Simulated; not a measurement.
System: SiGe, space group P1, 20 atoms in the cell.

```
Si Ge
1.0
     2.79338    2.79096    5.51435
    -2.80080   -2.80047    5.52282
     8.31229   -5.51668    2.75848
Si Ge
10 10
Cartesian
  -0.0065 -2.7962 8.2601
  2.7734 -2.7825 5.4856
  2.7538 -2.7691 11.0183
  5.5726 -2.7491 8.2893
  8.3184 -5.4950 8.2892
  2.7680 0.0171 8.2433
  6.9284 -4.1374 6.9556
  6.9263 -4.1442 12.4378
  4.1300 -4.1574 4.1461
  1.3874 1.3730 6.9027
  5.5406 -2.7756 2.7630
  5.5317 -5.5339 5.5470
  8.3285 -2.7415 5.5735
  11.0873 -2.7384 8.2785
  4.1555 -4.1284 9.6654
  -1.3716 -1.3965 6.9076
  1.3915 -1.4046 9.6194
  4.1717 -1.3821 6.8784
  1.3544 -4.1615 6.8614
  1.3763 -1.3750 4.1191
```

DFT PBEsol, scalar-relativistic, plane waves, PAW, no spin polarisation, 6×5×4 k mesh, 420 eV cutoff, Gaussian smearing of 0.02 eV.

What does the calculation give for the electronic structure?

There is a gap; over the k points computed it is 0.43 eV. By projected weight, the top eV of the valence band is Ge 4p (55 %) and Si 3p (45 %); the bottom eV of the conduction band is Si 3p (40 %), Ge 4p (25 %), Ge 4s (20 %) and Si 3s (15 %).

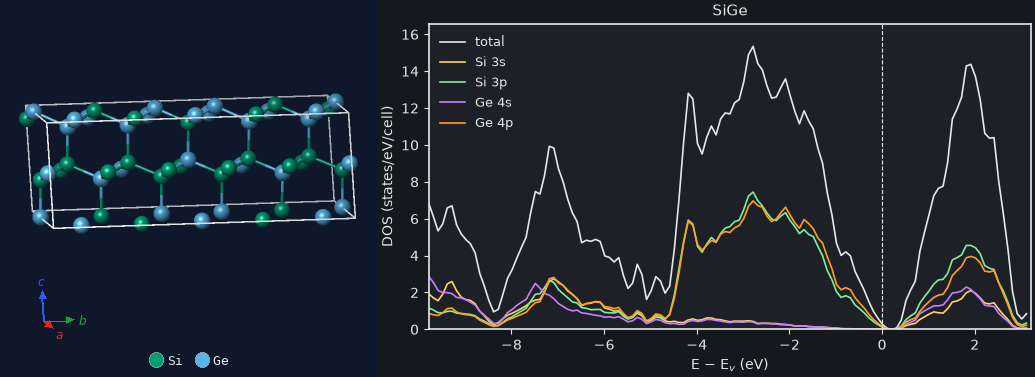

Density of states, beside the structure. Energies are counted from the top of the valence band. The partial curves are projected on Löwdin-orthogonalised atomic shells.

Timing: the PBEsol single point behind this (20 atoms in its input) needed 2.1 min of wall time on 4 threads of Arm Neoverse V2, with a peak memory of 2.2 GiB. The command was `dft run input.yaml --threads 4 --pin off --max-ram 9216MiB --backend cpu --events-out ev --progress --plain --runs-dir out`. The host was shared, and the program was a development build.
